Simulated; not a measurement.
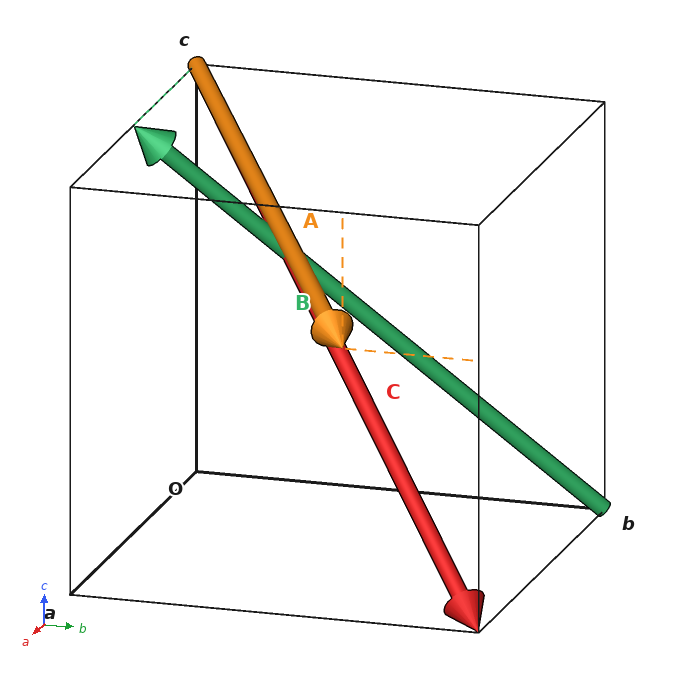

Crystal: Sb, the end point of a relaxation with DFT PBE, scalar-relativistic, plane waves, PAW; the starting structure was generated, so it need not be a known form of this composition. Each arrow starts at a corner of the unit cell and ends on its surface; where a tip isn't a corner, dashed lines run from it parallel to the axes. The drawing is computed from the coordinates (standard cell, symmetry found to 0.002 Å).

a = 6.068 Å, b = 6.068 Å, c = 6.068 Å, α = 90.00°, β = 90.00°, γ = 90.00°.

Q: Give [uvw] of each arrow.

A: Arrow A runs from (0, 0, 1) to (1, 2/3, 2/3), so [3 2 −1]; Arrow B runs from (0, 1, 0) to (1/2, 0, 1), so [1 −2 2]; Arrow C runs from (0, 0, 1) to (1, 1, 0), so [1 1 −1].

Q: How long is the vector ua + vb + wc in each case, and what angles do the directions make?

A: A 22.703 Å; B 18.203 Å; C 10.509 Å. A–B: 105.5°. A–C: 22.2°. B–C: 125.3°.

The PBE cell relaxation behind this (8 atoms in its input) took 32 s on one thread (processor not recorded). The program was a development build.
